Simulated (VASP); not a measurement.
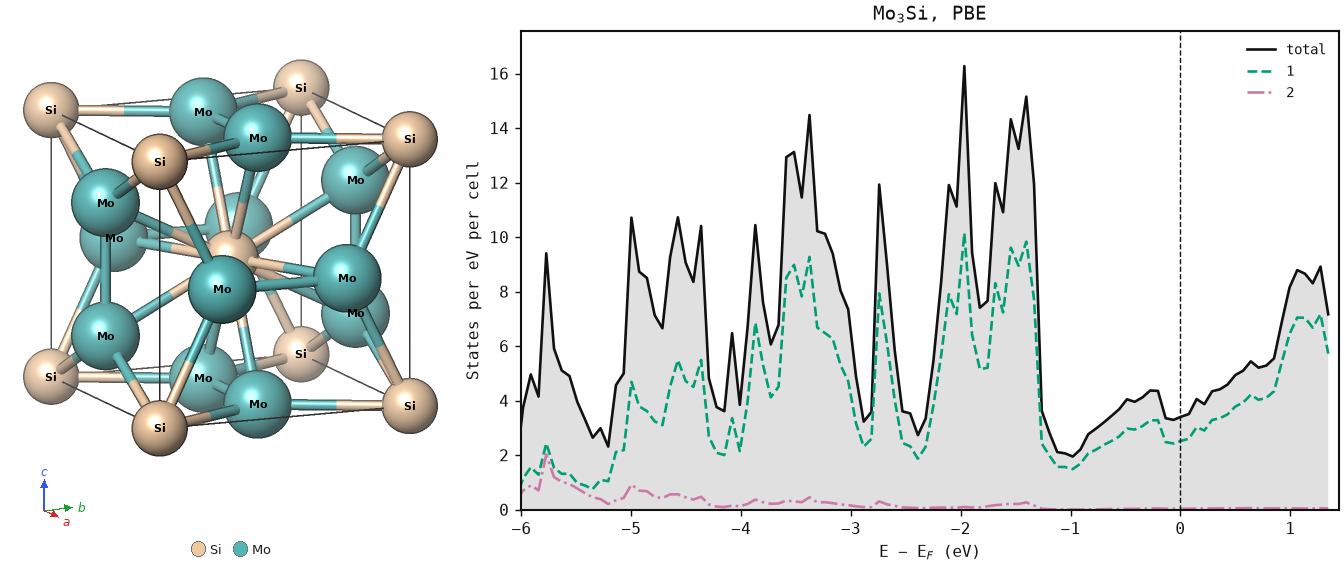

Density of states, beside the structure. Energies are counted from the Fermi level. The partial curves are projected inside the PAW spheres; the rest of the total lies in parts that aren't drawn and between the spheres.

Calculation on Mo3Si, space group Pm-3n (No. 223), 8 atoms in the cell; cubic a = 4.909 Å.

Method: PBE, VASP PAW PBE potentials, release 64 (Si, Mo_sv), no spin polarisation, no spin-orbit coupling, 6×6×6 k mesh in the self-consistent step, 520 eV cutoff, Gaussian smearing of 0.1 eV (VASP).

**The numbered curves are projections. Which is which? The candidates: Mo d, Mo s.**

1 is Mo d; 2 is Mo s.

**What is the density of states at the Fermi level?**

It is a metal. The density of states at the Fermi level is about 3.7 per eV and cell (mean within 0.25 eV), or 0.46 per atom.

The density of states was taken on a 9×9×9 mesh with the tetrahedron method. The cell was built by a generator and needn't be a form met in nature.

Cost: the VASP run behind this (8 atoms in its input) took 62 s (wall time) on 4 MPI ranks of AMD EPYC 9R45 (Zen 5). Command: `mpirun -np 4 vasp_std > vasp.out`. The host was shared with other jobs.
